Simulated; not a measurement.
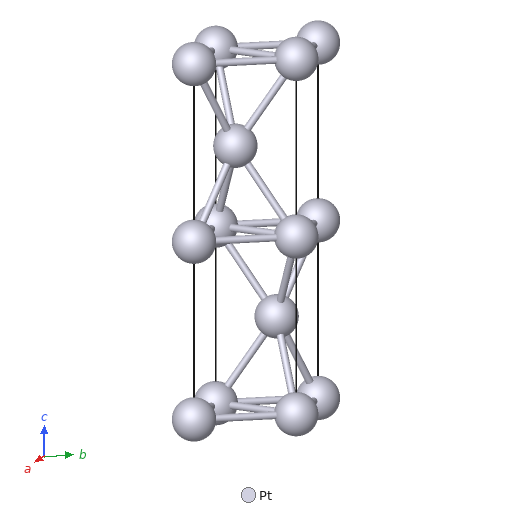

System: Pt, space group P6_3/mmc (No. 194). The picture shows the conventional cell.

Starting cell:
```
CELL_PARAMETERS angstrom
2.79076 0.00000 0.00000
-1.39538 2.41687 0.00000
0.00000 0.00000 9.31837
ATOMIC_POSITIONS crystal
Pt 0.00000 0.00000 0.00000
Pt 0.00000 0.00000 0.50000
Pt 0.33333 0.66667 0.25000
Pt 0.66667 0.33333 0.75000
```

Calculation: plane-wave DFT, scalar-relativistic PAW made under PBE with cores redone for the functional, no dispersion; the given relaxed cell is scaled uniformly, energy at zero smearing counts from the unscaled cell, pressure at the given Fermi-Dirac smearing is positive in compression. Level: PBE, no spin polarisation.

| setting | value |
| --- | --- |
| wave cutoff | 420 eV |
| smearing width | 0.1 eV |
| k mesh | 15×15×4 |

V(given) is 15.71 Å³/atom.

Describe the result: the energy change per atom and pressure against V/V(given). The V/V(given) takes the values 0.88, 0.92, 0.96, 1.00, 1.04, 1.08, 1.12.

A third-order Birch–Murnaghan fit gives V0 = 15.69 Å³/atom, B0 = 245 GPa and B′ = 5.5. The energy change per atom is 221 meV at V/V(given) 0.88 and 139 meV at 1.12; the lowest computed point is at V/V(given) 1.00 (0 meV), and no other minimum shows. The pressure falls from 44.04 GPa at V/V(given) 0.88 to −20.19 GPa at 1.12, and changes sign near 1.00.

```json
{"V/V(given)": "0.88", "energy change per atom (meV)": "221", "pressure (GPa)": "44.04"}
{"V/V(given)": "0.92", "energy change per atom (meV)": "88", "pressure (GPa)": "25.48"}
{"V/V(given)": "0.96", "energy change per atom (meV)": "19", "pressure (GPa)": "11.10"}
{"V/V(given)": "1.00", "energy change per atom (meV)": "0", "pressure (GPa)": "-0.02"}
{"V/V(given)": "1.04", "energy change per atom (meV)": "19", "pressure (GPa)": "-8.60"}
{"V/V(given)": "1.08", "energy change per atom (meV)": "68", "pressure (GPa)": "-15.18"}
{"V/V(given)": "1.12", "energy change per atom (meV)": "139", "pressure (GPa)": "-20.19"}
```

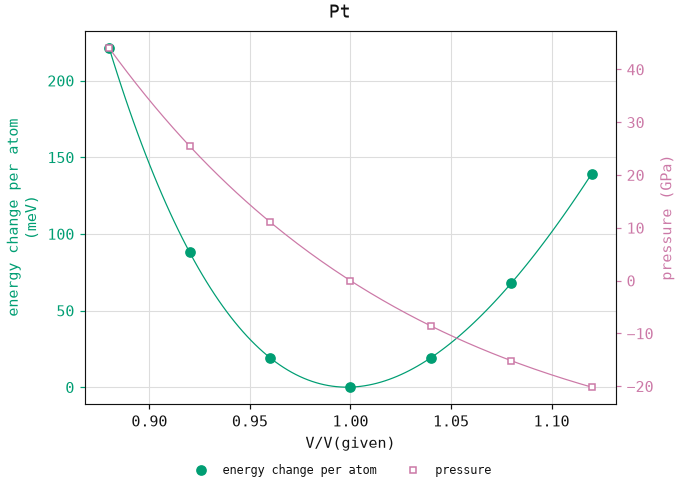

Cost: 7 timed runs behind this (PBE equation of state; inputs of 4 atoms) took 7.1 to 18 s of wall time each (median 11 s), on one thread of Intel Xeon Platinum 8259CL (Skylake/Cascade Lake). Launch command: `dft run input.yaml --threads 1 --pin off --max-ram 3584MiB --backend cpu --events-out ev --progress --plain --runs-dir out`. The hosts were shared, so the times are rough. The program was a development build.
